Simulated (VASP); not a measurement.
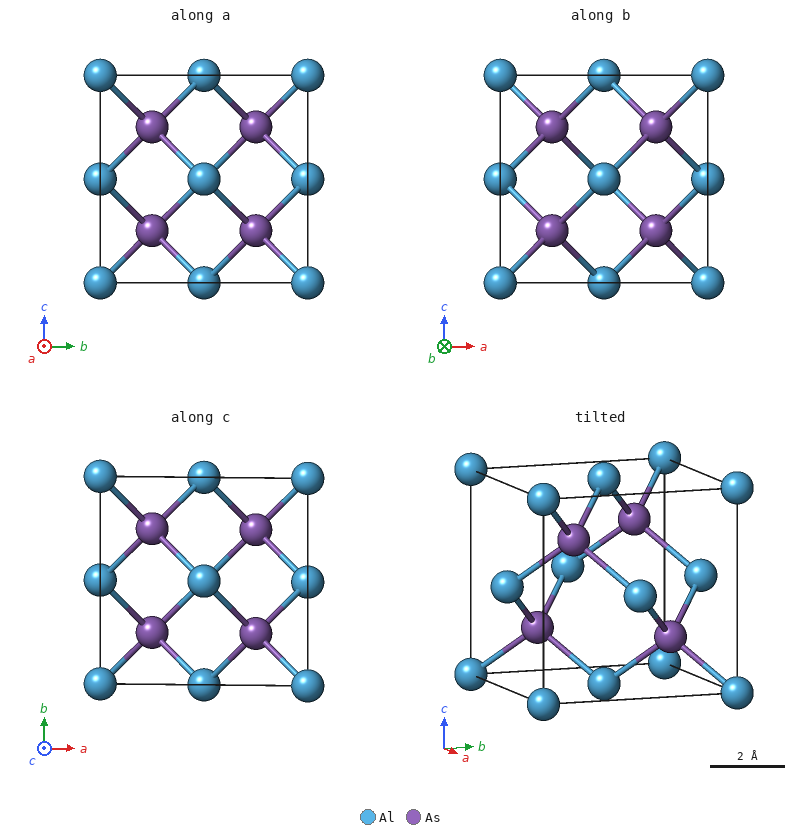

The image is a ball-and-stick drawing of a crystal, viewed along the a axis, along the b axis, along the c axis and slightly off an axis. The drawn cell (a repeat of the simulation cell) is outlined; an atom on or near a face, edge or corner is repeated at each equivalent position.

Lattice parameters: a = 5.6779 Å, b = 5.6779 Å, c = 5.6778 Å, α = 90.000°, β = 90.000°, γ = 90.573°.

> Reconstruct the structure as a CIF in P1 with every atom of the cell, with free fractional coordinates to two decimals.

```cif
data_structure
_symmetry_space_group_name_H-M 'P 1'
_symmetry_Int_Tables_number 1
_cell_length_a 5.6779
_cell_length_b 5.6779
_cell_length_c 5.6778
_cell_angle_alpha 90.000
_cell_angle_beta 90.000
_cell_angle_gamma 90.573
_cell_volume 183.04
loop_
_atom_site_label
_atom_site_type_symbol
_atom_site_fract_x
_atom_site_fract_y
_atom_site_fract_z
_atom_site_occupancy
Al1 Al 0.00 0.00 0.00 1
Al2 Al 0.50 0.50 0.00 1
Al3 Al 0.50 0.00 0.50 1
Al4 Al 0.00 0.50 0.50 1
As1 As 0.25 0.25 0.25 1
As2 As 0.75 0.75 0.25 1
As3 As 0.75 0.25 0.75 1
As4 As 0.25 0.75 0.75 1
```

Its origin is a structure type filled with these elements by a generator (whether the compound takes this form wasn't checked). The cell was then strained or its atoms displaced on purpose. VASP was used for an electronic-structure calculation on it.

The r2SCAN single point behind this (2 atoms in its input) took 2.5 min (wall time) on one MPI rank of Intel Xeon Platinum 8488C. Launch command: `mpirun -np 1 vasp_std`. The host was shared, so the time is rough.
